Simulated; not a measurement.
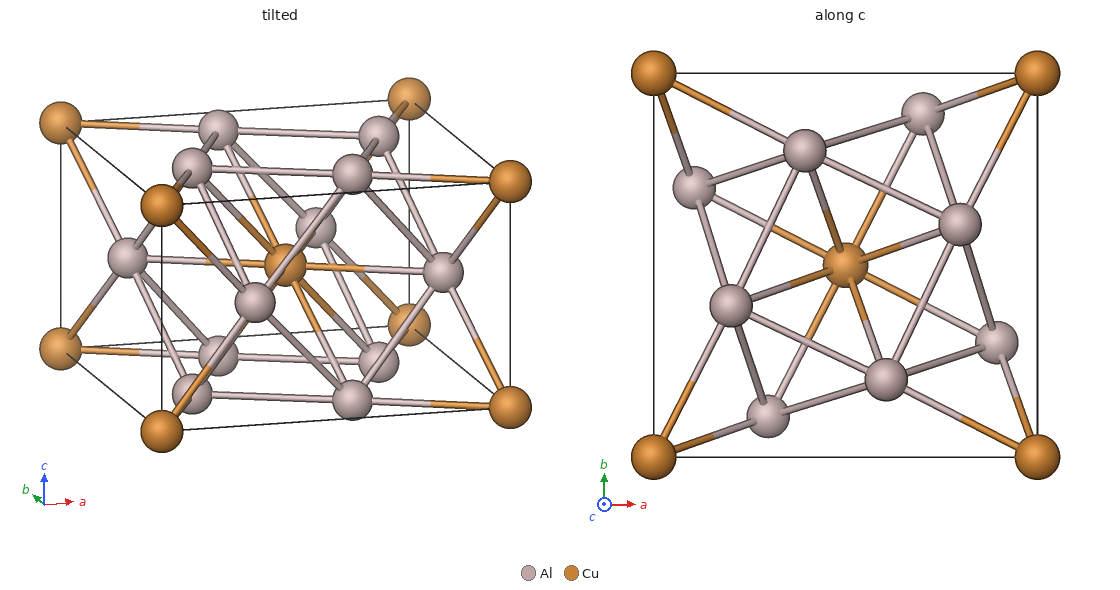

Crystal structure, ball-and-stick style, seen slightly off an axis and along the c axis. The outline marks the conventional unit cell. Cell: a = 6.22 Å, b = 6.22 Å, c = 3.99 Å, α = 90.00°, β = 90.00°, γ = 90.00°.

Provenance: a structure type filled with these elements by a generator (whether the compound takes this form wasn't checked). Earlier steps of the study may have refined or changed the cell and positions. A calculation with the program used it as input.

State composition, symmetry and coordination.

Answer. It has the composition Al4Cu. The structure has I4/m (No. 87) symmetry and a body-centred tetragonal lattice. Content of the cell: 8 Al, 2 Cu (Z = 2). The neighbours of Al are nine Al and three Cu in a cuboctahedral arrangement (about 2.7 to 2.8 Å to Al, 2.8 Å to Cu). The neighbours of Cu are twelve Al in a cuboctahedral arrangement at about 2.8 Å. The bonds build a three-dimensional framework.

The numbers come from DFT r2SCAN, scalar-relativistic, plane waves, PAW, using plane waves up to 500 eV, k-points about 0.16 Å⁻¹ apart, Gaussian smearing of 0.1 eV, no spin polarisation.

Is it conducting or gapped at this level?

Answer. No gap: in this calculation bands cross the Fermi level.

Predict the Bader charges.

Answer. Al +0.20 e; Cu -0.78 e.

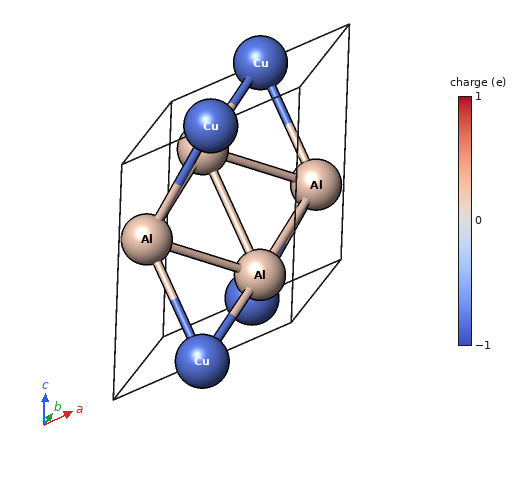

The atoms coloured by those charges. The run's cell of 5 atoms is drawn in a reduced setting, so axes and origin can differ from the first picture.

Does the calculation find this structure at rest?

Answer. No. All forces vanish to within 0.01 eV/Å. The pressure is -3.0 GPa, so the cell would contract.

The r2SCAN single point behind this (5 atoms in its input) took 3.1 min of wall time on one thread of Intel Xeon at 2.7 GHz, with a peak memory of 1.1 GiB. The command was `dft run input.yaml --threads 1 --pin off --max-ram 2560MiB --backend cpu --events-out ev --progress --plain --runs-dir out`. The host was shared with other jobs. The program was a development build.
